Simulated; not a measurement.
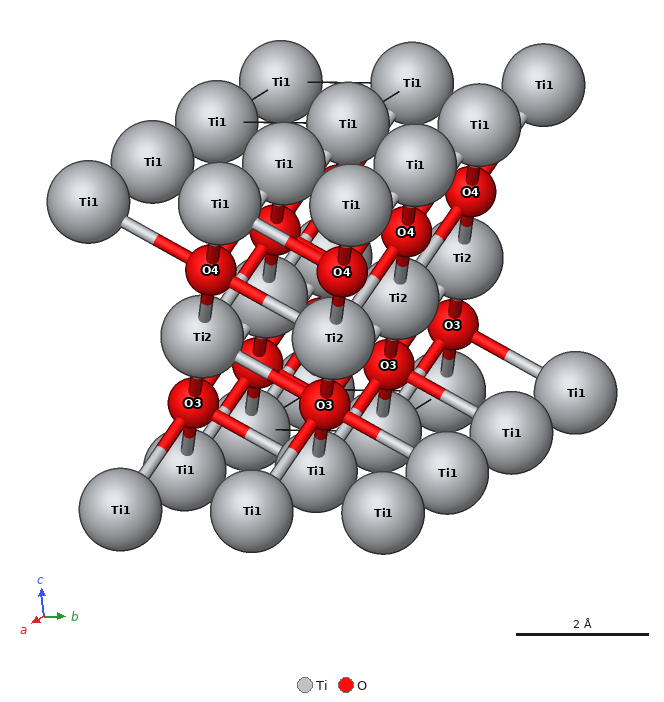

The input geometry of run A (ball-and-stick view of the reduced cell, repeated 3 × 2 × 1, seen slightly off an axis; atoms are numbered from 1 in the order of the input).

## TiO: a changed input and its effect

System: TiO (4 atoms in the cell).
Method of run A: DFT with r2SCAN, PAW plane waves, spin-polarised.

The structure is a generated one, with these elements put on the sites of a known structure type; it need not be a known phase. Text and figures count atoms from 1; the logs count them from 0 in places.

### The input, run A
```yaml
crystal:
  lattice:
    - [0.0, 4.334452, 4.334452]
    - [2.167226, 0.0, 2.167226]
    - [2.167226, 2.167226, 0.0]
  atoms:
    - { symbol: Ti, position: [0.0, 0.0, 0.0], spin: 0.9 }
    - { symbol: Ti, position: [0.5, 0.0, 0.0], spin: -0.9 }
    - { symbol: O, position: [0.25, 0.5, 0.5] }
    - { symbol: O, position: [0.75, 0.5, 0.5] }
kpoints:
  mp_grid: { grid: [4, 8, 8], shift: [0, 0, 0] }
magnetization:
  spin_polarized: true
scf:
  occupations: { method: methfessel_paxton, width: 0.1169 }
hamiltonian:
  pseudopotentials: { kind: paw }
  xc: r2scan
basis:
  ecutwfc: 500
output:
  forces: true
  stress: true
  eigenvalues: true
```

Command:
```bash
dft run input.yaml --threads 1 --pin off --max-ram 2560MiB --backend cpu --events-out ev --progress --plain --runs-dir out
```

Hardware: 1 thread of Intel Xeon (Sapphire Rapids), 64 GiB of memory available, shared host.

### Output, shortened to warnings, some set-up lines, iterations and results (run A)
```
Basis set: ecut = 500 eV, 1033 PW (Γ), exchange–correlation on 180×96×96 points (64 copies of the dense FFT grid, shifted against one another)
Symmetry: 12 space group operations
k-points: 35 of 256
Initial density: superposition of atomic densities (chi_scale 0.1, normalization cell, long waves kept (reshape's long-wave potential 0.00 eV rms))
[...]
SCF iter   1: F=—  HF=-6148.807262 eV  |F-HF|=—  |Δ(HF+E_count)|=         —  Δρ=4.19e-2 (↑4.19e-2 ↓4.19e-2)  dr2=1.85e0  dr2_τ=2.42e-2  dr2_m=3.91e-2  M=-0.000 μB ∫|m|=1.541 …
SCF iter   2: F=—  HF=-6150.013965 eV  |F-HF|=—  |Δ(HF+E_count)|=    1.21e0  Δρ=2.41e-2 (↑2.41e-2 ↓2.41e-2)  dr2=4.86e-1  dr2_τ=1.09e-2  dr2_m=2.28e-2  M=0.000 μB ∫|m|=1.621 …
SCF iter   3: F=—  HF=-6150.554039 eV  |F-HF|=—  |Δ(HF+E_count)|=   5.40e-1  Δρ=1.23e-2 (↑1.23e-2 ↓1.23e-2)  dr2=1.02e-1  dr2_τ=2.90e-3  dr2_m=9.25e-3  M=-0.000 μB ∫|m|=1.698 …
SCF iter   4: F=—  HF=-6150.714753 eV  |F-HF|=—  |Δ(HF+E_count)|=         —  Δρ=1.04e-2 (↑1.04e-2 ↓1.04e-2)  dr2=2.54e-2  dr2_τ=1.45e-3  dr2_m=3.17e-2  M=-0.000 μB ∫|m|=2.019 …
SCF iter   5: F=—  HF=-6150.725017 eV  |F-HF|=—  |Δ(HF+E_count)|=   1.03e-2  Δρ=9.24e-3 (↑9.24e-3 ↓9.24e-3)  dr2=1.68e-2  dr2_τ=5.65e-4  dr2_m=2.64e-2  M=0.000 μB ∫|m|=2.089 …
[... 10 lines ...]
SCF iter  16: F=—  HF=-6150.742313 eV  |F-HF|=—  |Δ(HF+E_count)|=   1.28e-6  S|Δr|=    0.00e0  Δρ=1.77e-5 (↑1.75e-5 ↓1.77e-5)  dr2=1.01e-7  dr2_τ=4.41e-9  dr2_m=5.53e-8  …
SCF iter  17: F=-6150.742313 eV  HF=-6150.742313 eV  |F-HF|=7.11e-8  |Δ(HF+E_count)|=   1.61e-7  S|Δr|=    0.00e0  Δρ=1.26e-5 (↑1.26e-5 ↓1.26e-5)  dr2=5.02e-8  dr2_τ=2.38e-9  …
SCF iter  18: F=-6150.742313 eV  HF=-6150.742313 eV  |F-HF|=2.49e-8  |Δ(HF+E_count)|=   1.07e-7  S|Δr|=    0.00e0  Δρ=6.14e-6 (↑6.14e-6 ↓6.14e-6)  dr2=1.67e-8  dr2_τ=5.03e-10 …
SCF iter  19: F=-6150.742313 eV  HF=-6150.742313 eV  |F-HF|=3.35e-9  |Δ(HF+E_count)|=   4.00e-8  S|Δr|=    0.00e0  Δρ=2.27e-6 (↑2.26e-6 ↓2.27e-6)  dr2=1.52e-9  dr2_τ=7.20e-11 …
SCF 1 converged in 19 iterations: F = -6150.742313 eV  dr2 = 1.52e-9
this state was not tested for a lower state beside it, because cold or Methfessel-Paxton smearing, or corrected tetrahedra, fill the levels in a way that the test cannot read (fill_not_monotonic; see scf.lower_state_search)
SCF converged after 19 iterations
Magnetization: -0.0000 μB (18.0000 up, 18.0000 down)
Absolute magnetization: 2.5782 μB (∫|ρ↑−ρ↓|, with the PAW one-centre terms)
Spin contamination: 0.9924 ħ² per cell (⟨S²⟩ above its minimum at these occupations)
Per-site moments (μB) at R_I (Å): [(0.9263134627893557, 0.893980725), (-0.926313509301318, 0.893980725), (5.121759397135578e-9, 0.893980725), (5.121759401493424e-9, 0.893980725)]
Free energy (F): -6150.742313 eV
Harris-Foulkes:  -6150.742313 eV  (|F-HF|=3.35e-9)
Internal energy: -6150.738422 eV  (E = F + TS)
E sigma→0 (E₀):  -6150.741340 eV
Entropy (-TS):   -0.003891 eV (-0.973 meV/atom)
Fermi energy:    16.825117 eV
--- Per-component energies (eV) ---
  E_band       = -247.167241
  E_kinetic    = 906.032610
  E_local      = -1892.160731  (includes V_loc(G=0)·N_el)
  E_nonlocal   = 116.308230
  E_hartree    = 755.470440
  E_xc         = -335.238612
  E_vxc        = -479.963969  (∫ρ·V_xc dr)
  E_paw        = -2437.589199  (= ΣΔE_a)
  E_vpaw       = -439.940181  (= ΣTr[D̂ρ^β])
  E_aug_tail   = 0.002144  (compensation charges beyond the density's cutoff)
  E_vtau       = 31.614309  (kinetic-family band-sum trace: ∫τ·v_τ [+ j·A + Jᵃ·Aᵃ] dr)
  E_ewald      = -3262.992507
  E_core_change = -0.570796  (= ΣΔE_core)
  E_smearing   = -0.003891  (= −TS)
  E_closure    = -0.000000  (closes the sum)
  Σ components = -6150.742313   (vs F -6150.742313, Δ=0.00e0)
--- Forces (eV/Å), atoms counted from 1 ---
  atom   1  Ti     0.00000000     0.00000000    -0.00000000
  atom   2  Ti     0.00000000     0.00000000     0.00000000
  atom   3  O      0.00000026    -0.00000026    -0.00000026
  atom   4  O     -0.00000026     0.00000026     0.00000026
  max |Σ_I F_I| component: 0.00e0 eV/Å
--- Stress (GPa, compression-positive) ---
       -4.856276       0.739260       0.739260
        0.739260      -4.856276      -0.739260
        0.739260      -0.739260      -4.856276
  P = ⅓ Tr σ = -4.8563 GPa (-48.563 kbar)
```

The input of run B differs as follows (lines with − go, lines with + come):
```diff
-  mp_grid: { grid: [4, 8, 8], shift: [0, 0, 0] }
+  mp_grid: { grid: [4, 8, 8], shift: [0.5, 0.5, 0.5] }
+  n_extra_bands: 2
+  dispersion: d3bj
+  write_density: true
+  write_potential: true
+  elf: true
+  volumetric_format: npy
```

Predict how the results change.

The total energies belong to different models, so their difference says nothing on which is more stable or more accurate. The pressure goes from −4.86 to −8.36 GPa. The SCF takes 17 iterations against 19. The irreducible k-points go from 35 to 72. On the same kind of shared host run B took about 1.8 times as long.

### Output, shortened to warnings, some set-up lines, iterations and results (run B)
```
Warning: crystal.symmetry: narrowed to the stabiliser of the k-point mesh — unitary ops 12 → 4; excluded 8 operations that carry a point of the 4×8×8 mesh (shift [0.5, 0.5, 0.5]) off the mesh (the run samples exactly the mesh kpoints.mp_grid names, as under crystal.symmetry.detect: false, and its converged state has the mesh's symmetry, not the crystal's; ε∞, the Born charges and the force …
Warning: the engine holds no damping parameters fitted to this dispersion correction and functional, so the run takes those fitted to r2scan beside the three-body term, which d3bj leaves out (hamiltonian.dispersion, under Limitations)
Basis set: ecut = 500 eV, 1033 PW (Γ), exchange–correlation on 180×96×96 points (64 copies of the dense FFT grid, shifted against one another)
Symmetry: 4 space group operations
k-points: 72 of 256
Initial density: superposition of atomic densities (chi_scale 0.1, normalization cell, long waves kept (reshape's long-wave potential 0.00 eV rms))
[...]
SCF iter   1: F=—  HF=-6149.382398 eV  |F-HF|=—  |Δ(HF+E_count)|=         —  Δρ=4.47e-2 (↑4.47e-2 ↓4.47e-2)  dr2=2.26e0  dr2_τ=2.37e-2  dr2_m=3.43e-2  M=-0.000 μB ∫|m|=1.533 …
SCF iter   2: F=—  HF=-6150.781748 eV  |F-HF|=—  |Δ(HF+E_count)|=    1.40e0  Δρ=2.36e-2 (↑2.36e-2 ↓2.36e-2)  dr2=4.67e-1  dr2_τ=1.18e-2  dr2_m=2.16e-2  M=0.000 μB ∫|m|=1.597 …
SCF iter   3: F=—  HF=-6151.308531 eV  |F-HF|=—  |Δ(HF+E_count)|=   5.27e-1  Δρ=1.28e-2 (↑1.28e-2 ↓1.28e-2)  dr2=1.07e-1  dr2_τ=3.04e-3  dr2_m=9.85e-3  M=-0.000 μB ∫|m|=1.658 …
SCF iter   4: F=—  HF=-6151.471660 eV  |F-HF|=—  |Δ(HF+E_count)|=         —  Δρ=8.57e-3 (↑8.57e-3 ↓8.57e-3)  dr2=2.66e-2  dr2_τ=8.89e-4  dr2_m=1.74e-2  M=-0.000 μB ∫|m|=1.887 …
SCF iter   5: F=—  HF=-6151.484479 eV  |F-HF|=—  |Δ(HF+E_count)|=   1.28e-2  Δρ=8.14e-3 (↑8.14e-3 ↓8.14e-3)  dr2=1.73e-2  dr2_τ=5.59e-4  dr2_m=1.84e-2  M=-0.000 μB ∫|m|=1.969 …
[... 8 lines ...]
SCF iter  14: F=—  HF=-6151.524436 eV  |F-HF|=—  |Δ(HF+E_count)|=   8.25e-7  S|Δr|=    0.00e0  Δρ=2.26e-5 (↑2.26e-5 ↓2.26e-5)  dr2=7.67e-8  dr2_τ=3.48e-9  dr2_m=1.37e-7  …
SCF iter  15: F=-6151.524436 eV  HF=-6151.524436 eV  |F-HF|=1.35e-8  |Δ(HF+E_count)|=   4.51e-7  S|Δr|=    0.00e0  Δρ=6.80e-6 (↑6.75e-6 ↓6.80e-6)  dr2=9.42e-9  dr2_τ=5.15e-10 …
SCF iter  16: F=-6151.524436 eV  HF=-6151.524436 eV  |F-HF|=8.81e-9  |Δ(HF+E_count)|=   2.32e-8  S|Δr|=    0.00e0  Δρ=4.72e-6 (↑4.72e-6 ↓4.71e-6)  dr2=5.01e-9  dr2_τ=3.23e-10 …
SCF iter  17: F=-6151.524436 eV  HF=-6151.524436 eV  |F-HF|=5.72e-9  |Δ(HF+E_count)|=   1.02e-8  S|Δr|=    0.00e0  Δρ=3.33e-6 (↑3.31e-6 ↓3.33e-6)  dr2=3.02e-9  dr2_τ=1.42e-10 …
SCF 1 converged in 17 iterations: F = -6151.524436 eV  dr2 = 3.02e-9
this state was not tested for a lower state beside it, because cold or Methfessel-Paxton smearing, or corrected tetrahedra, fill the levels in a way that the test cannot read (fill_not_monotonic; see scf.lower_state_search)
SCF converged after 17 iterations
Magnetization: -0.0000 μB (18.0000 up, 18.0000 down)
Absolute magnetization: 2.5232 μB (∫|ρ↑−ρ↓|, with the PAW one-centre terms)
Spin contamination: 0.9912 ħ² per cell (⟨S²⟩ above its minimum at these occupations)
Per-site moments (μB) at R_I (Å): [(0.9063043501533589, 0.893980725), (-0.906304430844563, 0.893980725), (-4.955608008338612e-9, 0.893980725), (-4.955608080034452e-9, 0.893980725)]
Free energy (F): -6151.524436 eV
Harris-Foulkes:  -6151.524436 eV  (|F-HF|=5.72e-9)
Internal energy: -6151.526246 eV  (E = F + TS)
E sigma→0 (E₀):  -6151.524889 eV
Entropy (-TS):   0.001810 eV (0.452 meV/atom)
Fermi energy:    16.803530 eV
Step filling:    the computed levels leave a gap of 0.0000 eV = 0.0 smearing widths at the electron count; against every level under it full and every level over it empty, smearing changes F+E_penalty+E_count by +0.305 meV and its σ→0 estimate by -0.147 meV
--- Per-component energies (eV) ---
  E_band       = -247.675152
  E_kinetic    = 905.851034
  E_local      = -1891.414063  (includes V_loc(G=0)·N_el)
  E_nonlocal   = 116.081709
  E_hartree    = 754.928508
  E_xc         = -335.216115
  E_vxc        = -479.928790  (∫ρ·V_xc dr)
  E_paw        = -2437.444625  (= ΣΔE_a)
  E_vpaw       = -439.729318  (= ΣTr[D̂ρ^β])
  E_aug_tail   = 0.002145  (compensation charges beyond the density's cutoff)
  E_vtau       = 31.606953  (kinetic-family band-sum trace: ∫τ·v_τ [+ j·A + Jᵃ·Aᵃ] dr)
  E_ewald      = -3262.992507
  E_disp       = -0.751537  (pairwise vdW)
  E_core_change = -0.570796  (= ΣΔE_core)
  E_smearing   = 0.001810  (= −TS)
  E_closure    = -0.000000  (closes the sum)
  Σ components = -6151.524436   (vs F -6151.524436, Δ=0.00e0)
--- Forces (eV/Å), atoms counted from 1 ---
  atom   1  Ti     0.00000000    -0.00000000    -0.00000000
  atom   2  Ti     0.00000000     0.00000000     0.00000000
  atom   3  O      0.00000033    -0.00000030    -0.00000030
  atom   4  O     -0.00000033     0.00000030     0.00000030
  max |Σ_I F_I| component: 0.00e0 eV/Å
--- Stress (GPa, compression-positive) ---
       -7.956917       0.527040       0.527040
        0.527040      -8.563136      -0.418210
        0.527040      -0.418210      -8.563136
  P = ⅓ Tr σ = -8.3611 GPa (-83.611 kbar)
```

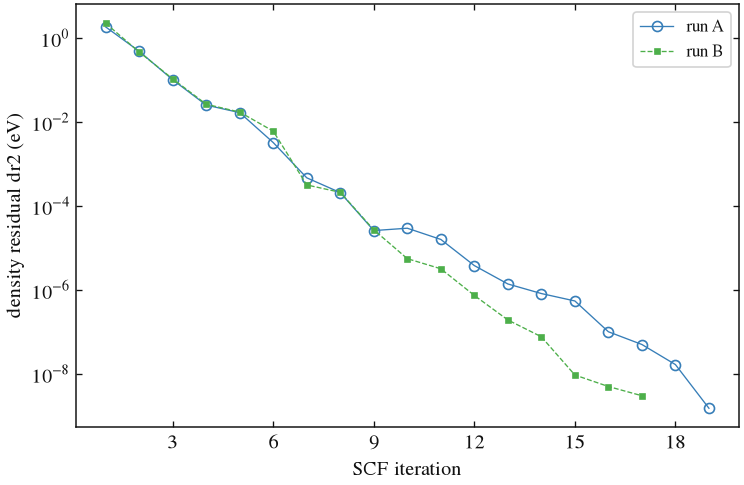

Convergence of the two runs: density residual dr2 against the SCF iteration. Run A takes 19 iterations in all, and run B takes 17.

### The two runs side by side

```tsv
quantity	run A	run B
outcome	converged	converged
free energy per atom (eV)	−1537.6856	−1537.8811
energy per atom, smearing taken to zero (eV)	−1537.6853	−1537.8812
net moment of the cell (μB)	0.00	0.00
absolute moment of the cell (μB)	2.58	2.52
pressure (GPa)	−4.86	−8.36
largest force (eV/Å)	0.000	0.000
SCF iterations	19	17
irreducible k-points	35	72
plane waves at Γ	1033	1033
wall time (shared host)	16 s	30 s
```

For run A: Warnings: the state was not tested for a lower one. For run B: Warnings: the state was not tested for a lower one; the k-point mesh lowers the symmetry that the run can use; the dispersion correction has no parameters fitted for this combination and takes those fitted for r2SCAN with other terms. The cell is under a tension of 8.4 GPa at this level, so it is not at its equilibrium volume.
